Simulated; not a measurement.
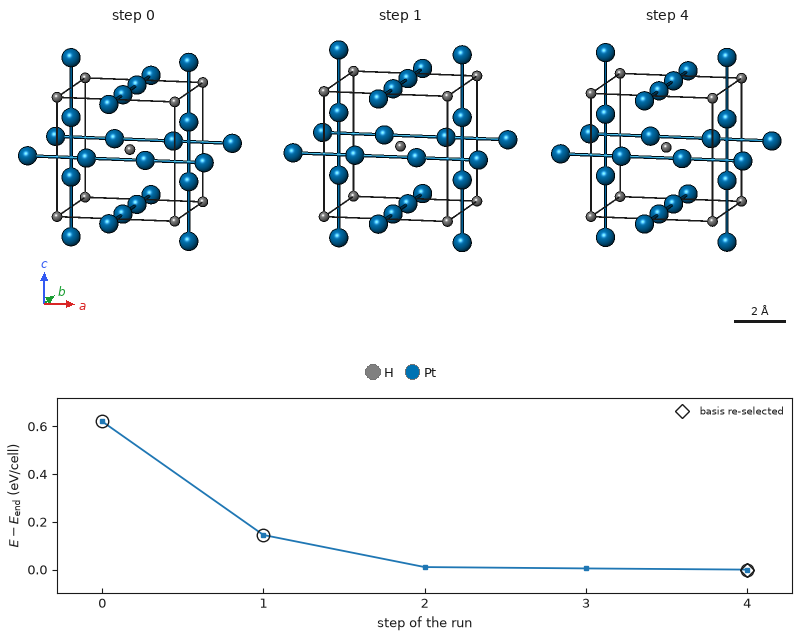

Frames of a relaxation of solid HPt$_{3}$ (built on the A15_223 type) (coarse preliminary run), marked on the history of the run. The picture is a ball-and-stick view of the cell of the calculation, seen slightly off an axis.

Case: A15 type (Pm-3n, No. 223).

Computed with DFT PBE, scalar-relativistic, plane waves, PAW. (plane-wave cutoff 420 eV; k-point mesh 4 × 4 × 4; occupations gaussian; smearing width 0.1 eV; no spin polarisation; cell and atoms relaxed; force threshold 0.04 eV/Å; at most 70 steps)

### Describe the path.

The atoms keep their places relative to the cell (all moves are under 0.005 Å). The drawn cell changes as follows: a = b = c 4.750 → 4.903 Å (+3.2 %); the volume changes by +10.0 %. Some distances before and after: Pt–Pt 2.375 → 2.451 Å. The space group stays Pm-3n (No. 223). Over 3 accepted moves (4 points after the start) the energy falls by 0.621 eV per cell of the calculation. All forces vanish by symmetry, so only the cell relaxes. The pressure goes from 20.66 to −0.06 GPa. At 1 point the geometry stayed and the basis and grid were re-selected for the new cell (energy shift of 5.0 meV per cell of the calculation at most each time). Energy changes below include the shifts from bases selected anew. From step 0 to 1: volume +15.3 %, energy −0.476 eV per cell of the calculation. From step 1 to 4: volume −4.7 %, energy −0.145 eV per cell of the calculation.

```
step  E − E(0), meV/atom  pressure, GPa  volume, Å³/atom                      note
   0                0.00          20.66           13.395                          
   1              -59.44          -7.22           15.451                          
   2              -76.25          -1.51           14.860                          
   3              -76.96          -0.04           14.729                          
   4              -77.58          -0.06           14.729  same geometry, new basis
```

The PBE cell relaxation behind this (8 atoms in its input) took 21 s on one thread of Arm Neoverse V1, with a peak memory of 0.39 GiB. The command was `dft run input.yaml --threads 1 --pin off --max-ram 2560MiB --backend cpu --events-out ev --progress --plain --runs-dir out`. The host was shared, and the program was a development build.
